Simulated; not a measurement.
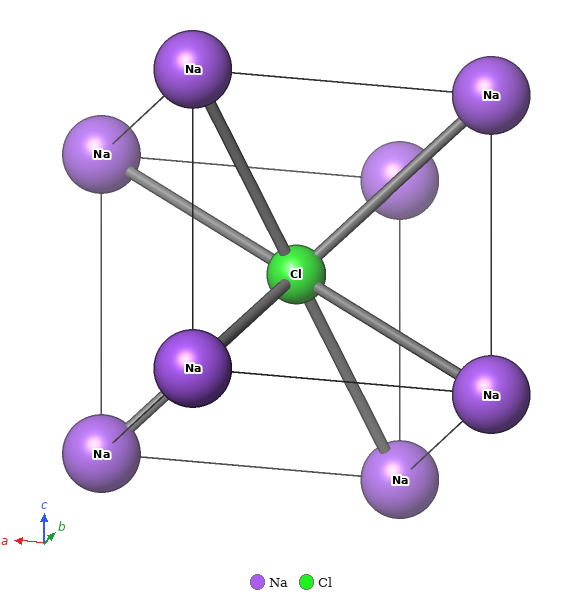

Ball-and-stick drawing of the structure, looking from a general direction. One conventional unit cell is framed, with atoms on its boundary repeated.

NaCl, space group Pm-3m (No. 221), a = 3.37 Å, b = 3.37 Å, c = 3.37 Å, α = 90.00°, β = 90.00°, γ = 90.00°.

Setup: unnamed code, DFT, LDA, plane waves, PAW; E_cut = 420 eV, the zone sampled with 6×6×6 points, Fermi-Dirac smearing of 0.02 eV, no spin polarisation.

Question: Is it conducting or gapped at this level?

Answer: An insulator at this level, with a gap of 4.00 eV, indirect; the smallest direct gap is 4.61 eV.

Origin of the cell: a structure type filled with these elements by a generator (whether the compound takes this form wasn't checked). The structure drawn was relaxed with DFT, LDA, plane waves, PAW.

Timing: the LDA relaxation behind this (2 atoms in its input) took 1.4 s of wall time on 2 threads (processor not recorded). The program was a development build.
